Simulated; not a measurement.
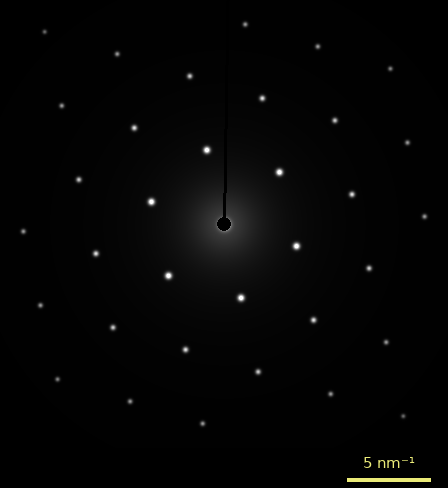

Kinematic zone-axis pattern, calculated for 300 keV electrons with B = 0.8 Å².

Read the repeat vectors of the pattern off the scale bar.

Answer. The spots form a hexagonal net with both shortest vectors at d = 2.19 Å, 60.0° apart.

What is the point symmetry of the pattern, intensities included?

Answer. 6mm. A zero-layer kinematic pattern is always centrosymmetric (Friedel's law). Such a pattern arises along the three- or sixfold axis of a trigonal, hexagonal or cubic crystal.

What was simulated?

Answer. This cannot be fixed from one zone alone; the pattern is [001] of Zn, space group P6/mmm (No. 191), a = 2.53 Å, c = 3.06 Å (hexagonal axes). The net vectors are 1 -1 0 and 1 0 0. Structure: the geometry relaxed with DFT r2SCAN, scalar-relativistic, plane waves, PAW; the starting structure was generated, so it need not be a known form of this composition.

Run time: the r2SCAN cell relaxation behind this took 1.9 min of wall time on one thread (processor not recorded). The program was a development build.
